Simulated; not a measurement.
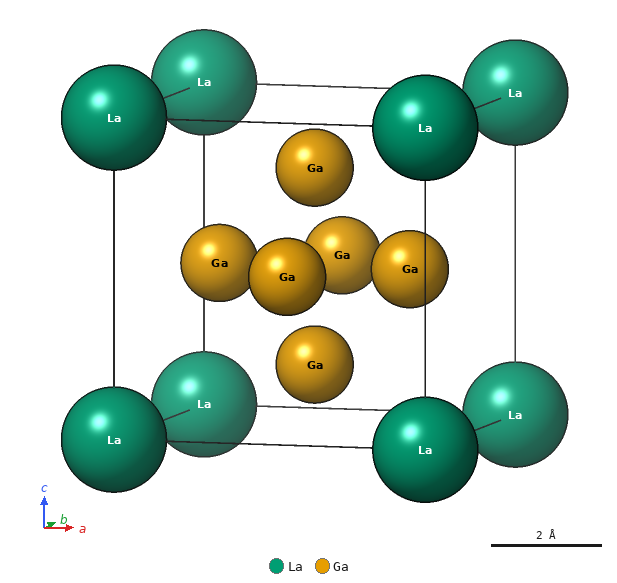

Structure drawing (spheres-only), viewed slightly off an axis. The wireframe shows the simulation cell.

Computational set-up: DFT, PAW plane waves, PBE, wavefunction cutoff 420 eV, a 6×6×6 mesh of k-points, Methfessel-Paxton smearing of 0.049 eV, no spin polarisation.

**State the Bader charges by element.**

La +1.46 e; Ga -0.24 e.

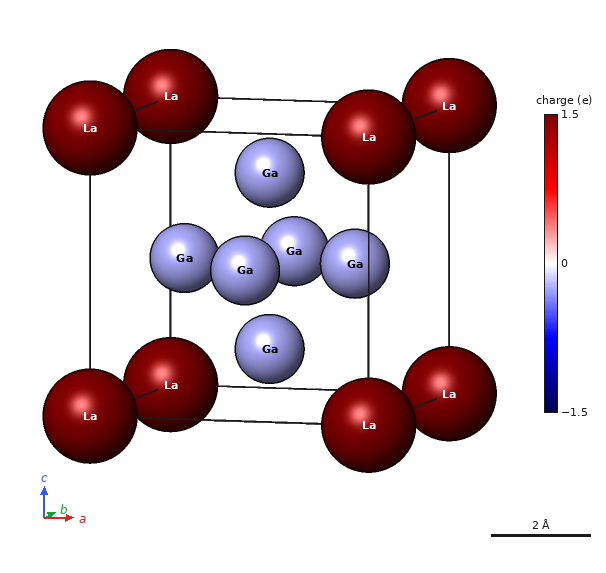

The atoms coloured by those charges.

The structure comes from a generated cell, made by putting these elements into a known structure type (the compound may or may not exist in this form). The picture shows the end point of a geometry optimisation with DFT, PAW plane waves, PBE.

Timing: the run behind this (7 atoms in its input) took 1.9 min of wall time on 2 threads of Arm Neoverse V1, with a peak memory of 0.6 GiB. The host was shared, and the program was a development build.
